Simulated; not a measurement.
A series of calculations on Si₆₃O

### Relaxation

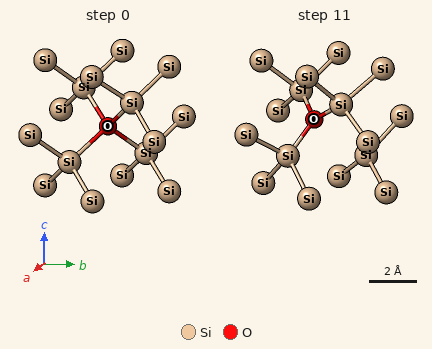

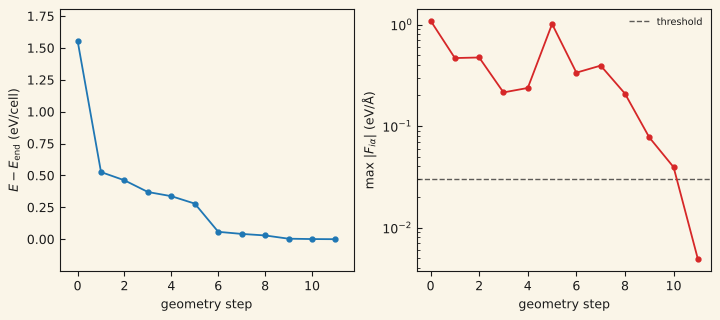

First and last geometry of a relaxation of a defect cell of composition Si63O (cell charge +1), with the history of the run. Style: ball-and-stick. Shown: the atoms within 4.2 Å of the atom that moves most (axes of the cell of the calculation (origin shifted)), slightly off an axis.

Level of theory: DFT, PBEsol, PAW, plane waves. (plane-wave cutoff 420 eV; k-point mesh 1 × 1 × 1; mesh shifted by (0.25, 0.25, 0.25); collinear spin; atoms relaxed in a fixed cell; force threshold 0.03 eV/Å; at most 80 steps)

Did the run converge, and what did it change?

Answer. It converged. The energy falls by 1.558 eV per cell of the calculation in 11 geometry steps. Largest force component: 1.1 eV/Å at the start, 0.0049 eV/Å at the end. The O atom moves most: 0.62 Å along [1 −1 1]. Largest moves by element: O 0.62 Å, Si 0.36 Å. The cell stays as it was. Near-neighbour distances that change, for instance: O–Si 2.332 → 3.185 Å, O–Si 2.397 → 1.901 Å, O–Si 2.349 → 1.949 Å, Si–Si 2.307 → 2.422 Å. Bond angles that change, for instance: Si–Si–Si 111.3° → 102.0°, Si–Si–Si 108.7° → 101.8°, Si–Si–Si 108.6° → 114.2°.

Limits of the set-up: the cell is charged, on a uniform background, and energies carry no finite-size correction.

### Relaxation

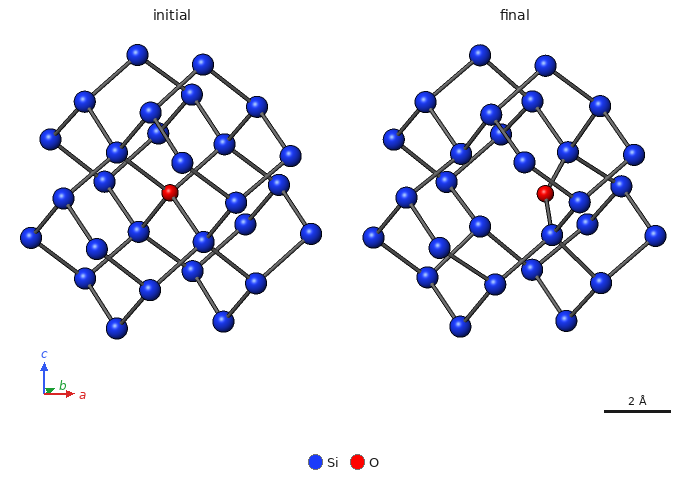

The structure of a defect cell of composition Si$_{63}$O (cell charge −1) before (left) and after (right) a relaxation, at one scale.

A ball-and-stick model of the atoms within 5.0 Å of the atom that moves most (axes of the cell of the calculation (origin shifted)), seen slightly off an axis.

The calculation used an electronic-structure code, DFT, PBEsol, PAW, plane waves. (plane-wave cutoff 420 eV; k-point mesh 1 × 1 × 1; mesh shifted by (0.25, 0.25, 0.25); collinear spin; atoms relaxed in a fixed cell; force threshold 0.03 eV/Å; at most 80 steps)

### Summarise the run.

The largest move is that of the O atom, 1.03 Å along +a. By element the largest moves are O 1.03 Å, Si 0.35 Å. The cell stays as it was. Among the contacts that change: O–Si 2.397 → 1.700 Å, O–Si 2.349 → 1.688 Å, O–Si 2.332 → 2.944 Å, Si–Si 2.313 → 2.435 Å. Among the angles between lasting bonds that change: Si–Si–Si 111.3° → 103.5°, Si–Si–Si 110.0° → 103.5°, Si–Si–Si 108.7° → 102.9°. After 14 geometry steps the energy has fallen by 2.123 eV per cell of the calculation. Largest force component: 1.1 eV/Å at the start, 0.0057 eV/Å at the end. The run took 25 s on 1 × NVIDIA GB300 Max-Q with 8 threads of Arm Neoverse-V2, peak memory 1.9 GiB.

Limits of the set-up: the cell is charged, on a uniform background, and energies carry no finite-size correction.

### Defect

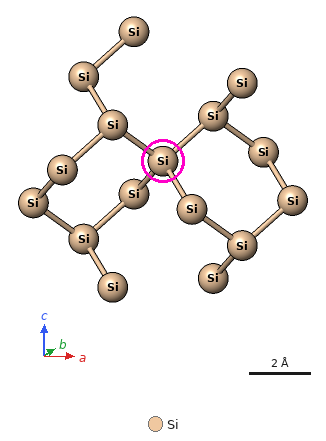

Perfect Si. A ball-and-stick model of the atoms within 4.6 Å of one point, in a slice 4.2 Å thick across the line of sight, seen slightly off an axis.

Theory: DFT, PBEsol, PAW, plane waves. Settings: plane-wave cutoff 420 eV; k-point mesh 1 × 1 × 1; mesh shifted by (0.25, 0.25, 0.25); collinear spin. Fermi-Dirac smearing of 0.01 eV. A uniform background neutralises the charged cell. The axes drawn are those of the host's conventional cell.

A silicon atom is replaced by oxygen at the ringed place, in charge state +1. The supercell has 64 sites, and the atoms are relaxed at the host's cell.

### How do the neighbours respond?

In the host the Si atom has 4 Si at 2.35 Å; the O atom ends with 3 Si at 1.90 to 1.95 Å. Of the host's atoms, a silicon atom moves furthest from its site, by 0.32 Å. The O atom itself moves about 0.59 Å from where it was put, the exact value depending on how a shift of the host is counted. The cell's net moment is 1.00 μB.

The relaxed defect, seen from the same direction:

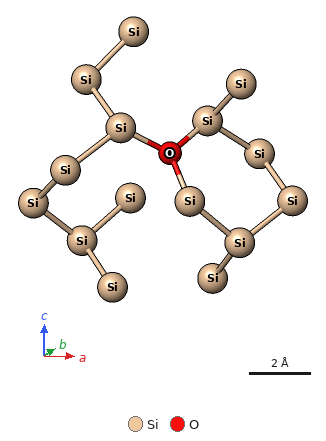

Limits of the set-up: the cell is charged, on a uniform background, and energies carry no finite-size correction.
